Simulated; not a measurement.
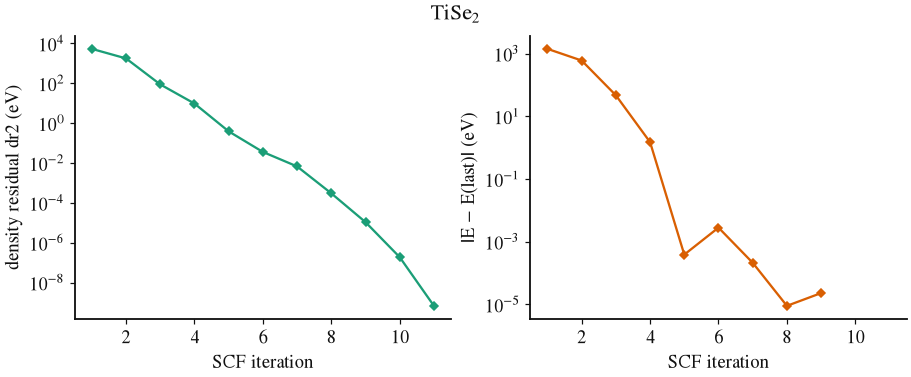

The plot shows the SCF iterations of a calculation: density residual dr2, distance of the Harris–Foulkes energy from its last value. Energy differences below 3 × 10⁻⁶ eV aren't drawn. The starting density is a sum of atomic densities corrected by a trained network.

TiSe$_{2}$ (3 atoms in the cell), run with an electronic-structure code.

```
crystal:
  lattice:
    - [1.87578072, 0.0, 0.0]
    - [-0.93789036, 1.62447375, 0.0]
    - [0.0, 0.0, 3.55133724]
  atoms:
    - { symbol: Ti, position: [0.0, 0.0, 0.0] }
    - { symbol: Se, position: [0.3333333333333, 0.6666666666667, 0.230229205] }
    - { symbol: Se, position: [0.6666666666667, 0.3333333333333, 0.769770795] }
basis:
  ecutwfc: 420
  ecutrho_ratio: 4
kpoints:
  mp_grid: { grid: [12, 12, 6] }
hamiltonian:
  xc: pbe
scf:
  occupations: { method: gaussian, width: 0.05 }
  max_iter: 80
output:
  forces: true
  stress: true
```

Run as:
```bash
dft run input.yaml --threads 2 --pin off --max-ram 2662MiB --backend cpu --events-out ev --progress --plain --runs-dir out
```

Q: How did this run end?

A: The run converged; it took 11 iterations. The residual falls at every step. From the first spectrum the program read the system as a metal and chose the LDOS preconditioner.

Q: Read the residual at the first and at the last step drawn.

A: It starts near 5 × 10³ and ends near 7 × 10⁻¹⁰ eV.

Q: Is anything amiss with this input?

A: The input holds a fault (a lattice far too small). The SCF closed all the same, which doesn't make the results meaningful for the real system.
